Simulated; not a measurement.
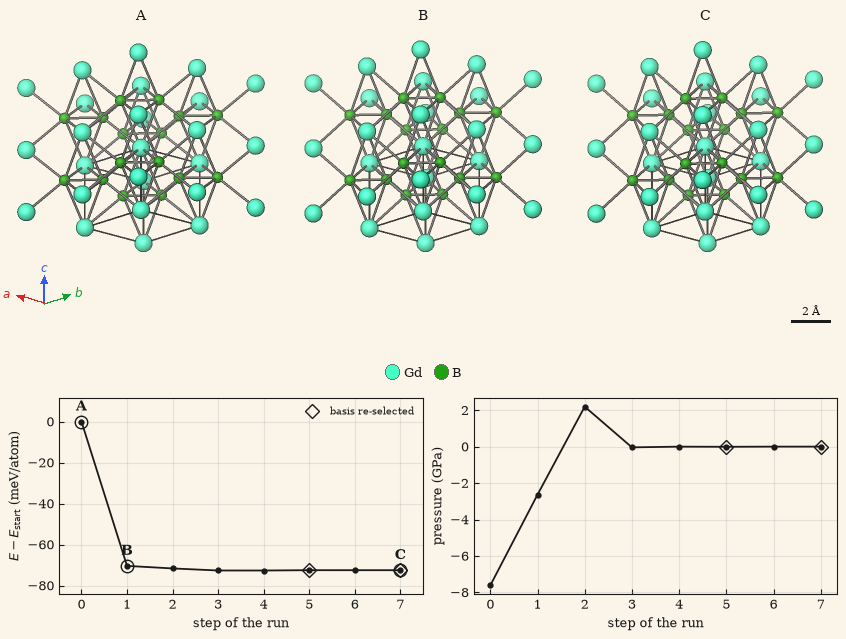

Frames of a relaxation of a crystal of GdB$_{2}$ (built on the AlB2 type), marked on the history of the run. A ball-and-stick model of the cell of the calculation, repeated 2 × 2 × 2 with one cell outlined, seen from a free direction.

Theory: DFT PBEsol, scalar-relativistic, plane waves, PAW.

Input
```yaml
crystal:
  lattice:
    - [3.4429420565, 0.0, 0.0]
    - [-1.7214710283, 2.9816752847, 0.0]
    - [0.0, 0.0, 3.7278870447]
  atoms:
    - { symbol: Gd, position: [0.0, 0.0, 0.0], spin: 7.0 }
    - { symbol: B, position: [0.3333333333, 0.6666666667, 0.5] }
    - { symbol: B, position: [0.6666666667, 0.3333333333, 0.5] }
basis:
  ecutwfc: 420
  ecutrho_ratio: 4
kpoints:
  mp_grid: { grid: [12, 12, 10] }
hamiltonian:
  xc: pbesol
scf:
  occupations: { method: gaussian, width: 0.05 }
output:
  forces: true
  stress: true
  eigenvalues: true
  populations: true
magnetization:
  spin_polarized: true
relax:
  f_tol: 0.01
  max_steps: 60
  cell: { stress_tol: 0.04 }
```

Command:
```bash
dft run input.yaml --threads 4 --pin off --max-ram 8192MiB --backend cpu --events-out ev --progress --plain --runs-dir out
```

Question: Describe the path.

Answer: Over 5 accepted moves (7 points after the start) the energy falls by 72.5 meV per atom. All forces vanish by symmetry, so only the cell relaxes. Pressure: −7.62 GPa at the start and 0.00 GPa at the end. At 2 points the geometry stayed and the basis and grid were re-selected for the new cell (energy shift of 0.2 meV per atom at most each time). No atom moves by more than 0.005 Å relative to the cell. The drawn cell changes as follows: a = b 3.443 → 3.264 Å (−5.2 %), c 3.728 → 3.906 Å (+4.8 %); the volume changes by −5.8 %. Some distances before and after: Gd1–Gd1 3.443 → 3.264 Å, B2–B3 1.988 → 1.885 Å, Gd1–B2 2.725 → 2.714 Å. The space group stays P6/mmm (No. 191). Cost: 16 s on 4 threads of Intel(R) Xeon(R) 6975P-C (Granite Rapids) (shared host), peak memory 0.52 GiB. Energy changes below include the shifts from bases selected anew. From step 0 to 1: volume −4.1 %, energy −70.4 meV per atom. From step 1 to 7: volume −1.8 %, energy −2.1 meV per atom.
